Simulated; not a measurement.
Li4WO5

Input

```
crystal:
  lattice:
    - [1.45619603, 0.84073517, 11.95117717]
    - [-1.45619603, 0.84073517, 11.95117717]
    - [0.0, -1.68147034, 11.95117717]
  atoms:
    - { symbol: Li, position: [0.900663, 0.900663, 0.900663] }
    - { symbol: Li, position: [0.300256, 0.300256, 0.300256] }
    - { symbol: Li, position: [0.699744, 0.699744, 0.699744] }
    - { symbol: Li, position: [0.099337, 0.099337, 0.099337] }
    - { symbol: W, position: [0.5, 0.5, 0.5] }
    - { symbol: O, position: [0.400037, 0.400037, 0.400037] }
    - { symbol: O, position: [0.599963, 0.599963, 0.599963] }
    - { symbol: O, position: [0.0, 0.0, 0.0] }
    - { symbol: O, position: [0.799859, 0.799859, 0.799859] }
    - { symbol: O, position: [0.200141, 0.200141, 0.200141] }
kpoints:
  mp_grid: { grid: [8, 8, 8] }
hamiltonian:
  xc: pbesol
scf:
  occupations: { method: fermi_dirac, width: 0.03 }
relax:
  f_tol: 0.01
  cell: {}
  max_steps: 120
output:
  write_density: true
  write_potential: true
  elf: true
  volumetric_format: npy
```

Launched as:

```sh
dft run input.yaml --threads 4 --pin off --max-ram 4608MiB --backend cpu --events-out ev --progress --plain --runs-dir out
```

Below, planes, directions and counts refer to the conventional cell (a = 2.75 Å, b = 2.75 Å, c = 40.60 Å, α = 90.00°, β = 90.00°, γ = 120.00°).

The fields are those of the relaxed geometry.

Space group R-3m; a cell that goes back to a database of computed crystals (as listed there, or changed since), not necessarily the ambient phase; started from the Ti4WC5-166 prototype, which need not be the ambient phase.

All numbers below come from DFT, PBEsol, plane waves, PAW.

The density is the valence pseudo-density of a PAW calculation; it isn't the true density close to the nuclei.

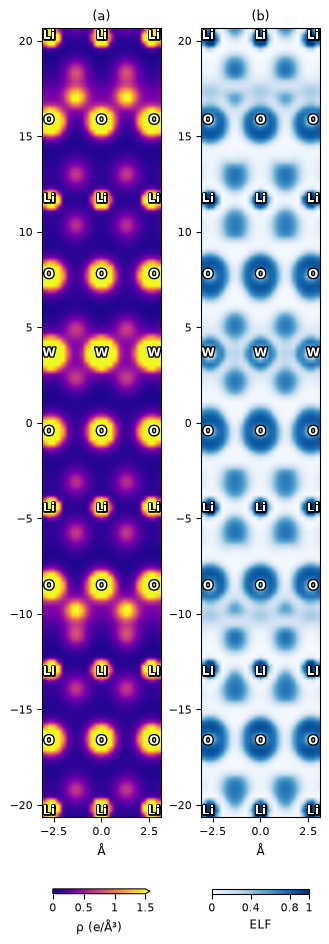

Figure 1. (a) valence charge density (pseudo); (b) electron localisation function on the (100) plane of the conventional cell.

**What do the fields say about this system?**

- The plane passes through Li, W and O nuclei.
- Atoms just off the plane (Li, 0.8 Å away, W, 0.8 Å away and O, 0.8 Å away) can leave unmarked features too.
- W–W (2.75 Å): the density is about 0.39 e/Å³ at the midpoint; the ELF is about 0.30 at the midpoint.
- Between the atoms the lowest density in this plane is 0.04 e/Å³.
- The features right at Li and W lie inside the PAW spheres, where the map follows smoothed inner orbitals and isn't to be read closely.

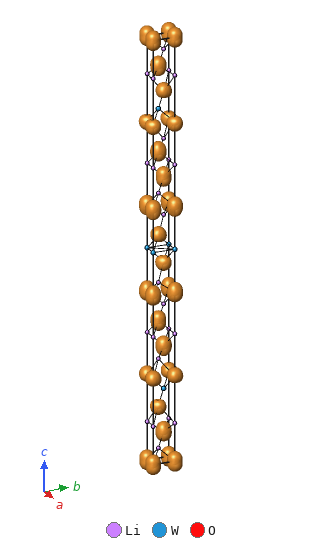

Figure 2. Isosurface of the ELF at 0.75 (orange), seen slightly off an axis. Only the valence region is drawn (cores and ρ < 0.01 e/Å³ removed). Sticks mark near contacts.

**Describe the localisation domains.**

The surface consists of 15 regions wrapped around O (the valence shell of each), counted in one cell of 30 atoms. Regions shared between cells count once. Profiles from the grid: Li–O (1.87 Å): the ELF peaks at about 0.80 in the valence shell of O, 0.7 Å from its nucleus, and falls to about 0.05 next to Li (a closed-shell, largely ionic contact). W–O (2.08 Å): the ELF peaks at about 0.80 in the valence shell of O, 0.6 Å from its nucleus, and is about 0.20 at the midpoint.

Time and hardware: the PBEsol relaxation behind this (10 atoms in its input) needed 5 min (wall time) on 4 threads of Intel Xeon at 2.5 GHz (Skylake/Cascade Lake), with a peak memory of 0.58 GiB. The host was shared, and the program was a development build.
